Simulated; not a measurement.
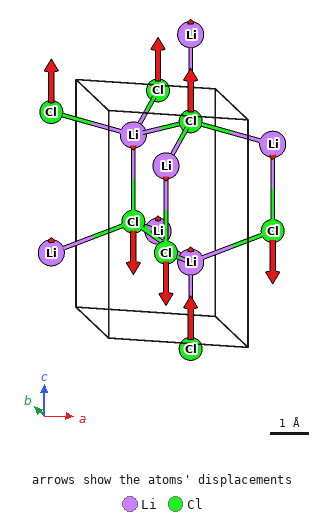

One vibrational mode of solid LiCl (a generated structure) at the zone centre. The red arrows give the relative displacements of the atoms. The picture is a ball-and-stick view of the cell of the calculation, seen slightly off an axis.

Theory: DFT PBE, scalar-relativistic, plane waves, PAW.

Input
```yaml
crystal:
  lattice:
    - [3.9284142528, 0.0, 0.0]
    - [-1.9642071264, 3.4021065395, 0.0]
    - [0.0, 0.0, 6.283890509]
  atoms:
    - { symbol: Li, position: [0.3333333333, 0.6666666667, 0.815549585] }
    - { symbol: Li, position: [0.6666666667, 0.3333333333, 0.315549585] }
    - { symbol: Cl, position: [0.6666666667, 0.3333333333, 0.9344972838] }
    - { symbol: Cl, position: [0.3333333333, 0.6666666667, 0.4344972838] }
basis:
  ecutwfc: 420
kpoints:
  mp_grid: { grid: [6, 6, 4] }
hamiltonian:
  xc: pbe
scf:
  occupations: { method: fixed }
output:
  eigenvalues: true
phonons:
  method: dfpt
  dielectric: true
  rigid_motions: translations
  eigenvectors: true
  qmesh: [2, 2, 1]
  temperatures: { t_max: 1000, t_step: 100 }
  qpath:
    path:
      - [[0.0, 0.0, 0.0], [0.5, 0.0, 0.0], [0.33333333, 0.33333333, 0.0], [0.0, 0.0, 0.0], [0.0, 0.0, 0.5], [0.5, 0.0, 0.5], [0.33333333, 0.33333333, 0.5], [0.0, 0.0, 0.5]]
      - [[0.5, 0.0, 0.5], [0.5, 0.0, 0.0]]
      - [[0.33333333, 0.33333333, 0.5], [0.33333333, 0.33333333, 0.0]]
    npoints: 8
```

Launched with:
```bash
dft run input.yaml --threads 1 --pin off --max-ram 2560MiB --backend cpu --events-out ev --progress --plain --runs-dir out
```

Frequencies are those without the non-analytic (LO–TO) term.

Give the symmetry, activity and frequency of this mode.

This is the B₁ mode at 5.58 THz, optical level 2 of 6, counted from below, silent by symmetry (neither infrared- nor Raman-active). All motion is along c; atoms of one kind move against one another, with no net shift of any sublattice; it stretches short Cl–Li bonds (2.39 Å).

The PBE phonon run behind this took 67 s on one thread of Arm Neoverse V2, with a peak memory of 0.52 GiB. The host was shared, and the program was a development build.
